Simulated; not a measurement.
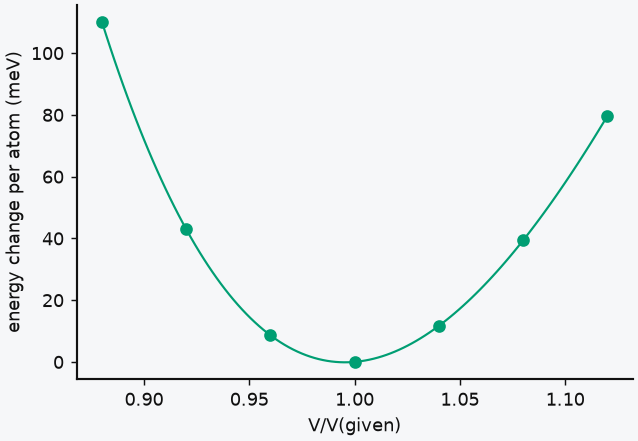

Plotted: energy change per atom against V/V(given).

Computed with an electronic-structure code: plane-wave DFT, scalar-relativistic PAW made under PBE with cores redone for the functional, no dispersion; the given relaxed cell is scaled uniformly, energy at zero smearing counts from the unscaled cell, pressure at the given Fermi-Dirac smearing is positive in compression. Level: revPBE, no spin polarisation.

**For which of these solids was it computed?**
A. Ru, Fd-3m (No. 227), 20.6 Å³/atom
B. Ni, Im-3m (No. 229), 11.2 Å³/atom
C. La, Pm-3m (No. 221), 38.2 Å³/atom

B, Ni: energy change per atom from 0 meV to 110 meV, V0 11.1 Å³/atom, B0 185 GPa. The others give: La, energy change per atom from 0.00 meV to 41.05 meV, V0 37.98 Å³/atom, B0 21.7 GPa; Ru, energy change per atom from 0 meV to 182 meV, V0 20.54 Å³/atom, B0 156 GPa.

For Ni, limits of the calculation: held non-magnetic: a magnetic state may lie lower.

Time and hardware: 21 timed runs behind this (revPBE equation of state) took 0.92 to 2.3 s of wall time each (median 1.4 s), on 2 threads of Arm Neoverse V1 (where recorded). Some hosts were shared, so the times are rough. The program was a development build.
